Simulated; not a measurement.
Input

```
crystal:
  lattice:
    - [0.0, 3.1405390793, 3.1405390793]
    - [3.1405390793, 0.0, 3.1405390793]
    - [3.1405390793, 3.1405390793, 0.0]
  atoms:
    - { symbol: Yb, position: [0.0, 0.0, 0.0] }
    - { symbol: S, position: [0.25, 0.25, 0.25] }
basis:
  ecutwfc: 500
  ecutrho_ratio: 4
kpoints:
  mp_grid: { grid: [10, 10, 10] }
hamiltonian:
  xc: r2scan
scf:
  occupations: { method: gaussian, width: 0.05 }
output:
  forces: true
  stress: true
  eigenvalues: true
  write_density: true
  write_potential: true
  elf: true
  volumetric_format: npy
```

Run with:

```sh
dft run input.yaml --threads 2 --pin off --max-ram 2662MiB --backend cpu --events-out ev --progress --plain --runs-dir out
```

Below, planes, directions and counts refer to the conventional cell (a = 6.28 Å, b = 6.28 Å, c = 6.28 Å, α = 90.00°, β = 90.00°, γ = 90.00°).

Space group F-43m; started from the zincblende prototype, which need not be the ambient phase; changed on purpose from its base cell (volume × 1.040); computed without spin polarisation; no Hubbard U on the f states and no spin–orbit coupling.

These are results of an electronic-structure code, DFT r2SCAN, scalar-relativistic, plane waves, PAW, not measurements.

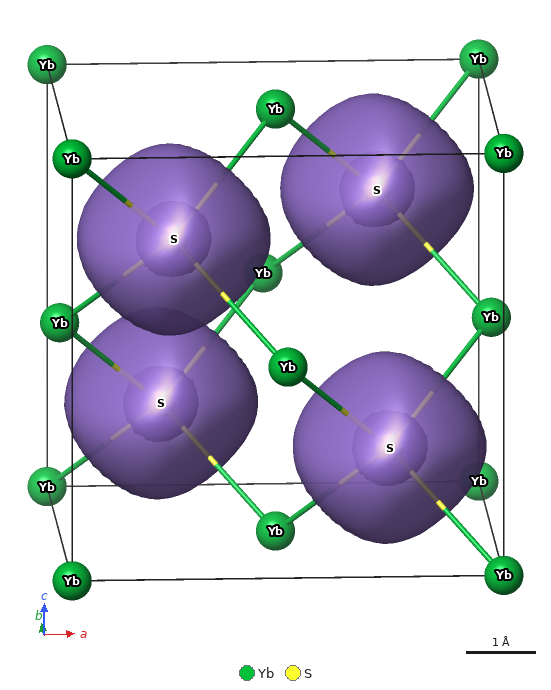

YbS. Isosurface of the ELF at 0.7 (purple), seen at an oblique angle. Only the valence region is drawn (cores and ρ < 0.01 e/Å³ removed). Sticks mark near contacts.

In a PAW calculation such maps are meaningful between the atoms, not at the nuclei.

Question: What do the ELF domains correspond to?

Answer: The ELF exceeds this value in four regions wrapped around S (the valence shell of each), counted in one cell of 8 atoms. Regions shared between cells count once.

Values along some short contacts:
Yb–S (2.72 Å): the ELF peaks at about 0.90 in the valence shell of S, 0.8 Å from its nucleus, and is about 0.25 at the midpoint; no shared electron pair shows on this line.

Question: Does the calculation make it a metal, or give it a gap?

Answer: It is gapped, with a Kohn–Sham gap of 0.46 eV at the computed k-points (the band edges may lie off the mesh, which would make the gap smaller).

Time and hardware: the r2SCAN single point behind this (2 atoms in its input) took 13 s (wall time) on 2 threads of Arm Neoverse V1, with a peak memory of 0.58 GiB. The host was shared, and the program was a development build.
